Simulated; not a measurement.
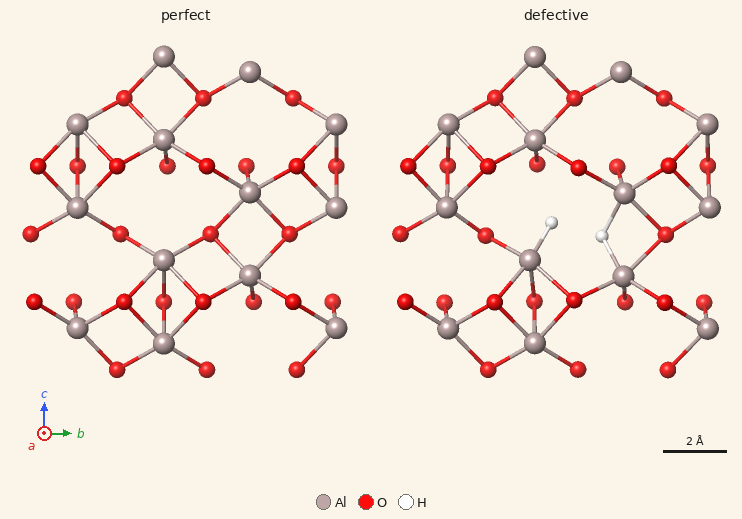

Left: perfect Al2O3. Right: the same region with a pair of point defects, after relaxing the atoms in a supercell of 120 sites. The picture is a ball-and-stick view of the atoms within 6.0 Å of one point, in a slice 3.4 Å thick across the line of sight, seen along the a axis.

The calculation used DFT, PBEsol, PAW, plane waves. Settings: plane-wave cutoff 420 eV; k-point mesh 1 × 1 × 1; mesh shifted by (0.25, 0.25, 0.25); no spin polarisation. Fermi-Dirac smearing of 0.01 eV. The axes drawn are those of the host's conventional cell.

> What kind of defect was made?

An oxygen atom is replaced by hydrogen and an extra hydrogen atom is put between the host's atoms (an interstitial), the two sites 1.9 Å apart.

The charge state of the cell is 0.

> What does the relaxation do around it?

In the host the O atom has 4 Al at 1.86 to 1.97 Å; the H atom ends with 1 H at 1.67 Å, 3 Al at 1.70 to 1.90 Å. The H atom starts at a place that has, in the undisturbed host, about 2 Al at 1.92 Å, 6 O at 1.93 to 2.04 Å around it and ends with 2 Al at 1.58 to 1.82 Å, 1 H at 1.67 Å. Of the host's atoms, an oxygen atom moves furthest from its site, by 0.20 Å. The H atom itself moves about 0.67 Å from where it was put, the exact value depending on how a shift of the host is counted. The H atom itself moves about 1.13 Å from where it was put, the exact value depending on how a shift of the host is counted.

Timing: the PBEsol relaxation behind this (121 atoms in its input) took 16 s of wall time on one NVIDIA GB200 GPU, with 8 threads of Arm Neoverse V2. Launch command: `dft run in.yaml --threads 8 --pin off --max-ram 118750MiB --runs-dir r --events-out ev --progress --plain --backend cuda --devices 0, --max-vram 170GiB`. The machine was shared, so the time is rough. The program was a development build.
